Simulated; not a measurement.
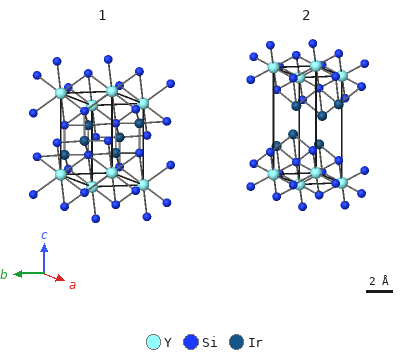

Two geometries of crystalline YSi2Ir2 (built on the Nb2CS2 type) (coarse preliminary run), drawn at one scale. One is the start of a relaxation, the other its converged end. Style: ball-and-stick. Shown: the cell of the calculation, from a free direction.

Computed with an electronic-structure code, DFT PBEsol, scalar-relativistic, plane waves, PAW. Settings: plane-wave cutoff 420 eV; k-point mesh 6 × 6 × 2; occupations gaussian; smearing width 0.1 eV; no spin polarisation; cell and atoms relaxed; force threshold 0.04 eV/Å; at most 70 steps.

Question: Which of the two is the end point?

Answer: Structure 1 is the relaxed one. Case: Nb2CS2 type (P-3m1, No. 164). After 14 accepted moves (17 points after the start) the energy has fallen by 2413 meV per atom. The largest force component goes from 11 to 0.011 eV/Å. Pressure: 22.51 GPa at the start and 0.09 GPa at the end. At 3 points the geometry stayed and the basis and grid were re-selected for the new cell (energy shift of 29.3 meV per atom at most each time). The largest moves relative to the cell, 0.95 Å, are those of Si atoms. Largest moves by element: Si 0.95 Å, Ir 0.12 Å. Y stays in place. Cell: a = b 3.295 → 3.970 Å (+20.5 %), c 8.614 → 6.559 Å (−23.9 %). Volume +10.6 %. Near-neighbour distances that change, for instance: Ir–Si 4.531 → 2.389 Å, Si–Si 3.085 → 4.388 Å, Si–Y 2.257 → 2.959 Å, Y–Y 3.295 → 3.970 Å. New near contacts form, among them: Ir–Si (4.53 → 2.39 Å). Among the angles between lasting bonds that change: Si–Ir–Si 81.6° → 116.7°, Ir–Si–Ir 81.6° → 116.7°, Y–Si–Ir 171.6° → 151.4°. The space group stays P-3m1 (No. 164). The run took 35 s on 1 thread of Arm Neoverse V2 (shared host), peak memory 0.38 GiB.
